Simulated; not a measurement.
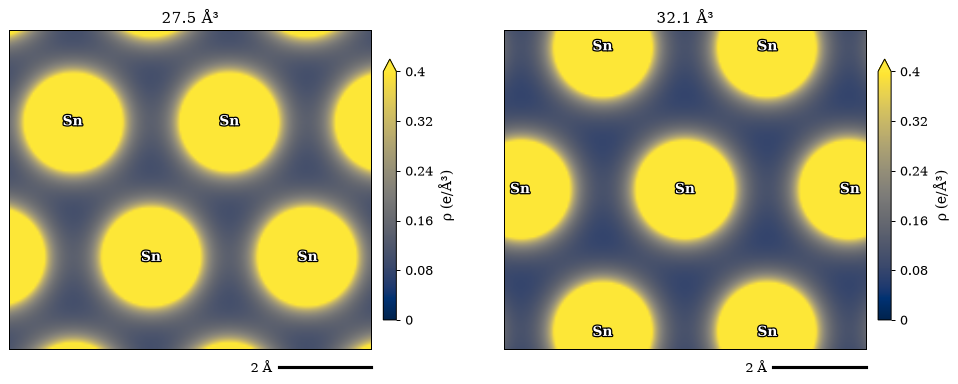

Sn. The valence electron density of cells scaled evenly to different volumes (given per atom above each panel), on the (001) plane of each (indices in the axes of the cell below), at one length scale and on one colour scale.

A generated structure, not necessarily the stable one.

All numbers below come from DFT, RPBE, plane waves (420 eV) with PAW, scalar-relativistic.

The density is the valence pseudo-density of a PAW calculation; it isn't the true density close to the nuclei.

The largest cell:

```yaml
crystal:
  lattice:
    - [3.55602, 0.00000, 0.00000]
    - [-1.77801, 3.07960, 0.00000]
    - [0.00000, 0.00000, 11.73786]
  atoms:
    - { symbol: Sn, position: [0.00000, 0.00000, 0.00000] }
    - { symbol: Sn, position: [0.00000, 0.00000, 0.50000] }
    - { symbol: Sn, position: [0.33333, 0.66667, 0.25000] }
    - { symbol: Sn, position: [0.66667, 0.33333, 0.75000] }
```

| volume (Å³/atom) | Sn–Sn contact in the plane (Å) | ρ at its midpoint (e/Å³) | pressure (GPa) | 
| --- | --- | --- | --- |
| 27.54 | 3.378 | 0.141 | 2.1 | 
| 28.69 | 3.424 | ? | ? | 
| 32.14 | 3.556 | 0.110 | −3.6 | 

Q: Estimate the missing row, and compare with the calculation.

A: Over the known rows ln ρ falls by 1.39 per Å of Sn–Sn distance (the line through the two), which gives 0.132 e/Å³ at 3.424 Å; the calculation gives 0.132 e/Å³. For the pressure, a straight line in volume between the neighbouring rows gives 0.7 GPa; the calculation gives 0.2, lower because pressure rises ever faster on compression.

Timing: 3 timed runs behind this (RPBE equation of state; inputs of 4 atoms) took 6.5 to 7.8 s of wall time each, on 2 threads (processor not recorded). The program was a development build.
